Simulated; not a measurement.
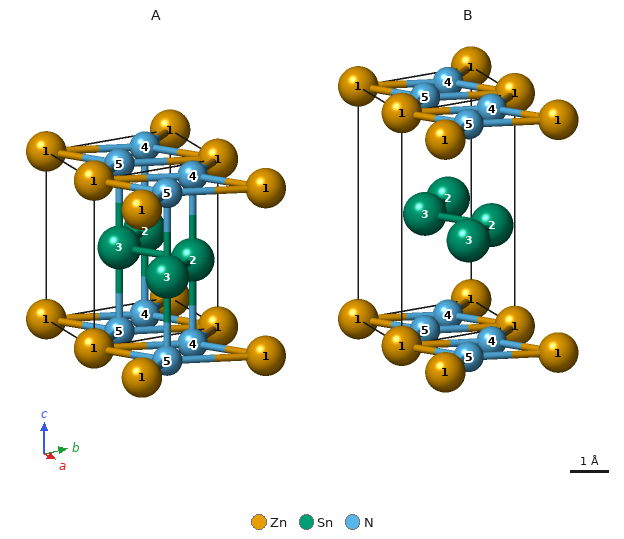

Two geometries of crystalline ZnSn₂N₂ (a generated structure, set up in P6/mmm) (coarse preliminary run), drawn at one scale. One is the start of a relaxation, the other its converged end. The picture is a ball-and-stick view of the cell of the calculation, repeated 2 × 1 × 1 with one cell outlined, seen slightly off an axis.

Computed with an electronic-structure code, DFT PBE, scalar-relativistic, plane waves, PAW. Settings: plane-wave cutoff 420 eV; k-point mesh 6 × 6 × 4; occupations gaussian; smearing width 0.1 eV; no spin polarisation; cell and atoms relaxed; force threshold 0.04 eV/Å; at most 70 steps.

Q: Which of the two is the end point?

A: Structure A is the relaxed one. The energy falls by 590 meV per atom in 9 accepted moves (11 points after the start). All forces vanish by symmetry, so only the cell relaxes. Pressure: 2.42 GPa at the start and 0.11 GPa at the end. The SCF was repeated twice at an unchanged geometry on a basis and grid sized afresh for the cell, which shifted the energy by 5.2 meV per atom at most. No atom moves by more than 0.005 Å relative to the cell. The drawn cell changes as follows: a = b 4.289 → 4.707 Å (+9.7 %), c 6.275 → 4.522 Å (−27.9 %); the volume changes by −13.2 %. Among the contacts that change: Sn2–N4 3.138 → 2.261 Å, Sn2–Sn3 2.477 → 2.717 Å, Zn1–N4 2.477 → 2.717 Å. New near contacts form, among them: Sn2–N4 (3.14 → 2.26 Å), Sn3–N5 (3.14 → 2.26 Å). The space group stays P6/mmm (No. 191). Cost: 69 s on 1 thread of Arm Neoverse V1 (shared host), peak memory 0.39 GiB.
